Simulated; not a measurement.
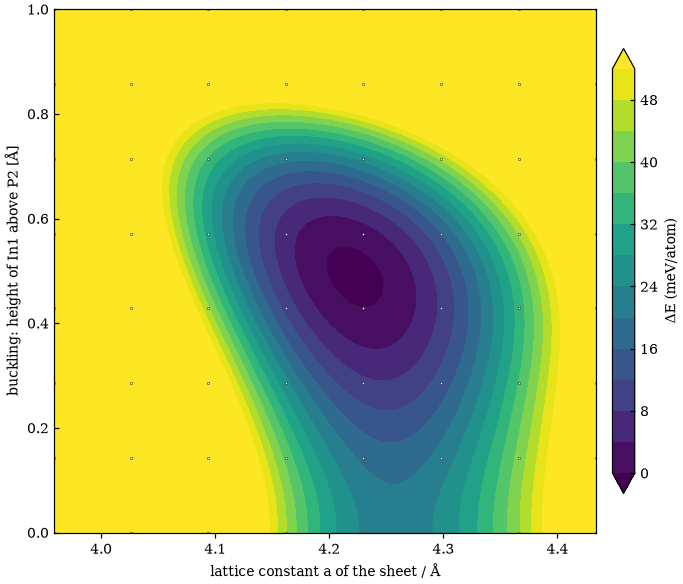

A two-dimensional sheet of InP of the honeycomb type (2 atoms in the cell). The lattice constant and the buckling of a sheet are varied, nothing relaxed. The first coordinate is: lattice constant a of the sheet (both vectors scaled alike); the second: buckling: height of In1 above P2. The scan uses an 8 × 8 grid. Points are written as (first, second). Energies are in meV/atom, from the lowest grid point. Level of theory: DFT PBE, scalar-relativistic, plane waves, PAW. Settings: cutoff 420 eV, k-mesh 9×9×1, gaussian smearing 0.02 eV, no spin polarisation.

The picture shows filled contours, dots at the grid points, one colour for all values above the top of the scale. Between grid points the surface is interpolated.

Question: Where is the minimum, and how stiff is the well along each coordinate?

Answer: The interpolated minimum is at the first coordinate ≈ 4.222 Å, the second coordinate ≈ 0.491 Å. The curvatures there are about 8.2 eV/Å² and 1.5 eV/Å², with a cross term of about 1.3 eV/Å² (per cell of 2 atoms). Round the minimum the valley is somewhat tilted: raising the first coordinate shifts the best value of the second coordinate downwards (coupling k₁₂/√(k₁₁k₂₂) about 0.4).

PAW datasets: the set soft_1.

Run time: the run behind this (2 atoms in its input) took 11 min on one thread of Arm Neoverse V1. Launch command: `dft run input.yaml --threads 1 --pin off --max-ram 3072MiB --backend cpu --events-out ev --progress --plain --runs-dir out`. The host was shared, so the time is rough. The program was a development build.
